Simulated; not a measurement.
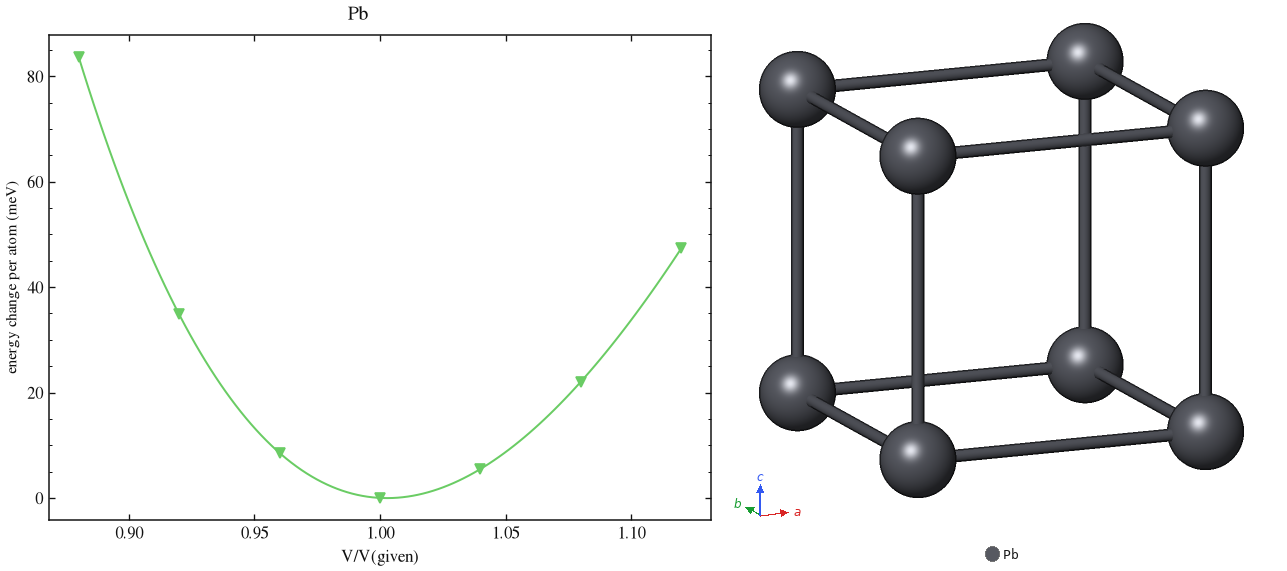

Plotted: energy change per atom against V/V(given) for Pb, space group Pm-3m (No. 221). The conventional cell is drawn beside the plot.

Structure:
```cif
data_structure
_symmetry_space_group_name_H-M 'P 1'
_symmetry_Int_Tables_number 1
_cell_length_a 3.1808
_cell_length_b 3.1808
_cell_length_c 3.1808
_cell_angle_alpha 90.000
_cell_angle_beta 90.000
_cell_angle_gamma 90.000
_cell_volume 32.18
loop_
_atom_site_label
_atom_site_type_symbol
_atom_site_fract_x
_atom_site_fract_y
_atom_site_fract_z
_atom_site_occupancy
Pb1 Pb 0.00000 0.00000 0.00000 1
```

How it was computed, with an electronic-structure code: plane-wave DFT, scalar-relativistic PAW made under PBE with cores redone for the functional, no dispersion; the given relaxed cell is scaled uniformly, energy at zero smearing counts from the unscaled cell, pressure at the given Fermi-Dirac smearing is positive in compression. Level: PBEsol, no spin polarisation.

wave cutoff 420 eV; smearing width 0.1 eV; k mesh 11×11×11.

V(given) is 32.18 Å³/atom.

From this curve and the settings, what does the calculation give for the pressure at the same points?

The pressure falls from 7.80 GPa at V/V(given) 0.88 to −3.55 GPa at 1.12, and changes sign near 1.00.

| V/V(given) | pressure (GPa) |
| --- | --- |
| 0.88 | 7.80 |
| 0.92 | 4.64 |
| 0.96 | 2.15 |
| 1.00 | 0.19 |
| 1.04 | −1.36 |
| 1.08 | −2.58 |
| 1.12 | −3.55 |

Timing: 7 timed runs behind this (PBEsol equation of state) needed 0.66 to 1.6 s of wall time each (median 0.7 s), on 2 threads of Arm Neoverse V2. The hosts were shared with other jobs. The program was a development build.
